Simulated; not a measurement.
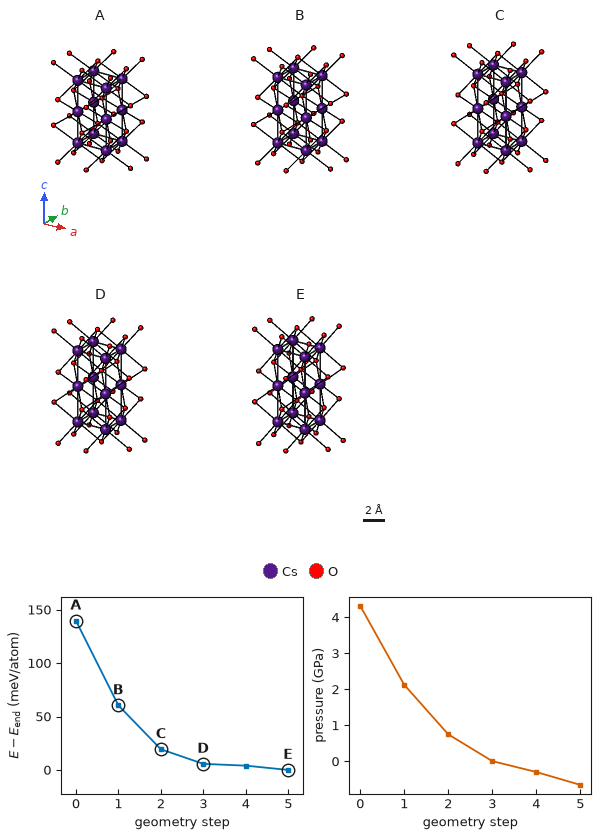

Frames of a relaxation of crystalline CsO (built on the nickel arsenide_194 type) (coarse preliminary run), marked on the history of the run. Style: ball-and-stick. Shown: the cell of the calculation, slightly off an axis.

Case: nickel arsenide type (P6_3/mmc, No. 194).

Computed with an electronic-structure code, DFT PBE, scalar-relativistic, plane waves, PAW.

Input file:
```yaml
crystal:
  lattice:
    - [4.4424065916, 0.0, 0.0]
    - [-2.2212032958, 3.8472369622, 0.0]
    - [0.0, 0.0, 6.346295663]
  atoms:
    - { symbol: Cs, position: [0.0, 0.0, 0.0] }
    - { symbol: Cs, position: [0.0, 0.0, 0.5] }
    - { symbol: O, position: [0.3333333333, 0.6666666667, 0.25], spin: 1.04 }
    - { symbol: O, position: [0.6666666667, 0.3333333333, 0.75], spin: 1.04 }
basis:
  ecutwfc: 420
kpoints:
  mp_grid: { grid: [6, 6, 4] }
hamiltonian:
  xc: pbe
scf:
  occupations: { method: gaussian, width: 0.1 }
  lower_state_search: "off"
output:
  forces: true
  stress: true
  eigenvalues: true
  populations: true
magnetization:
  spin_polarized: true
relax:
  adjacent_minimum: "off"
  f_tol: 0.04
  max_steps: 70
  cell: { stress_tol: 0.4 }
```

Launched with:
```bash
dft run input.yaml --threads 1 --pin off --max-ram 2560MiB --backend cpu --events-out ev --progress --plain --runs-dir out
```

Question: Describe the path.

Answer: The run was cut off at its time limit before it had confirmed the relaxation, so the last structure need not be the relaxed one. The atoms keep their places relative to the cell (all moves are under 0.005 Å). Cell: a = b 4.442 → 4.234 Å (−4.7 %), c 6.346 → 7.352 Å (+15.9 %). Volume +5.2 %. Among the contacts that change: Cs1–Cs2 3.173 → 3.676 Å, Cs1–O3 3.016 → 3.058 Å. Among the angles between lasting bonds that change: Cs1–O3–Cs2 63.5° → 73.9°, O3–Cs1–O3 94.9° → 87.6°, O3–Cs1–O4 85.1° → 92.4°. The space group stays P6_3/mmc (No. 194). After 5 geometry steps the energy has fallen by 140 meV per atom. All forces vanish by symmetry, so only the cell relaxes. The pressure goes from 4.32 to −0.65 GPa. Cost: 96 s on 1 thread of Intel(R) Xeon(R) Platinum 8259CL CPU @ 2.50GHz (Skylake/Cascade Lake) (shared host), peak memory 0.46 GiB. From step 0 to 1: volume +4.7 %, energy −79.3 meV per atom. From step 1 to 2: volume +3.0 %, energy −41.1 meV per atom. From step 2 to 3: volume +0.6 %, energy −13.7 meV per atom. From step 3 to 5: volume −3.0 %, energy −5.7 meV per atom.

```
step  E − E(0), meV/atom  pressure, GPa  volume, Å³/atom
   0                0.00           4.32           27.116
   1              -79.30           2.13           28.385
   2             -120.39           0.75           29.227
   3             -134.09           0.01           29.406
   4             -135.76          -0.29           29.229
   5             -139.78          -0.65           28.538
```
